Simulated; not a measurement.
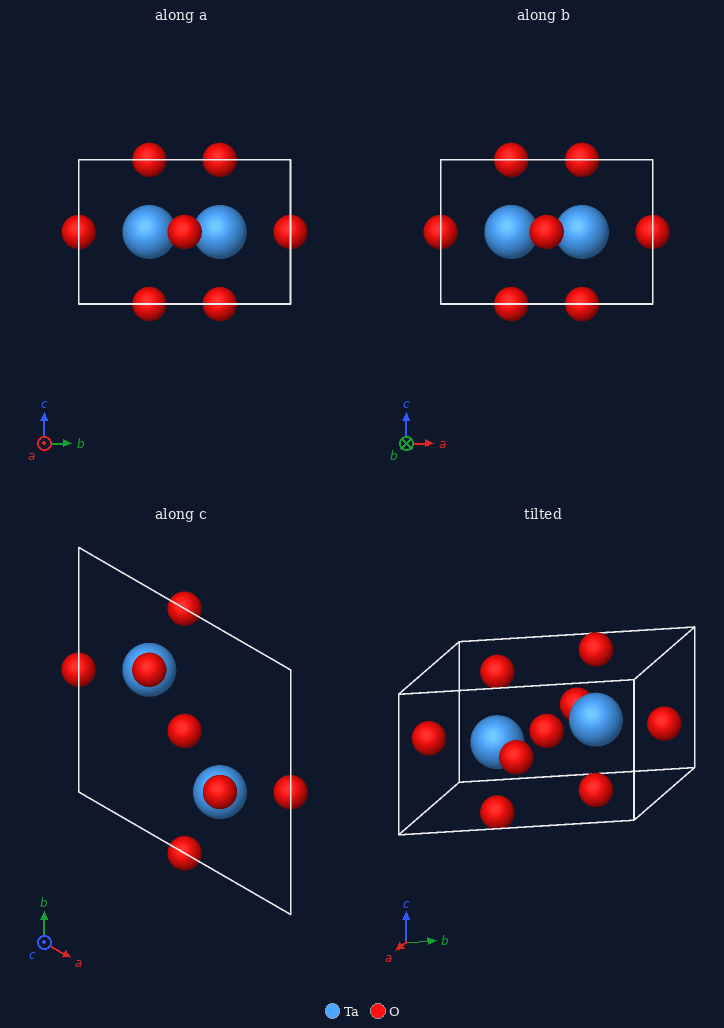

This spheres-only model is shown along the a axis, along the b axis, along the c axis and slightly off an axis. The edges of the unit cell are marked.

Lattice parameters: a = 6.6243 Å, b = 6.6174 Å, c = 3.9010 Å, α = 90.000°, β = 90.000°, γ = 120.034°.

> Put the structure into a CIF in P1 with every atom of the cell.

```cif
data_structure
_symmetry_space_group_name_H-M 'P 1'
_symmetry_Int_Tables_number 1
_cell_length_a 6.6243
_cell_length_b 6.6174
_cell_length_c 3.9010
_cell_angle_alpha 90.000
_cell_angle_beta 90.000
_cell_angle_gamma 120.034
_cell_volume 148.04
loop_
_atom_site_label
_atom_site_type_symbol
_atom_site_fract_x
_atom_site_fract_y
_atom_site_fract_z
_atom_site_occupancy
Ta1 Ta 0.3329 0.6665 0.5000 1
O1 O 0.3329 0.6663 0.0000 1
Ta2 Ta 0.6665 0.3335 0.5000 1
O2 O 0.6665 0.3337 0.0000 1
O3 O 0.4997 0.5000 0.5000 1
O4 O 0.4997 0.0000 0.5000 1
O5 O 0.9997 0.5000 0.5000 1
```

Its origin is a structure type filled with these elements by a generator (whether the compound takes this form wasn't checked). Earlier steps of the study may have refined or changed the cell and positions. The program was used for an electronic-structure calculation on it.

Run time: the PBE single point behind this (7 atoms in its input) needed 2.4 s of wall time on one thread of Arm Neoverse V2, with a peak memory of 0.36 GiB. Launch command: `dft run input.yaml --threads 1 --pin off --max-ram 2560MiB --backend cpu --events-out ev --progress --plain --runs-dir out`. The host was shared, and the program was a development build.
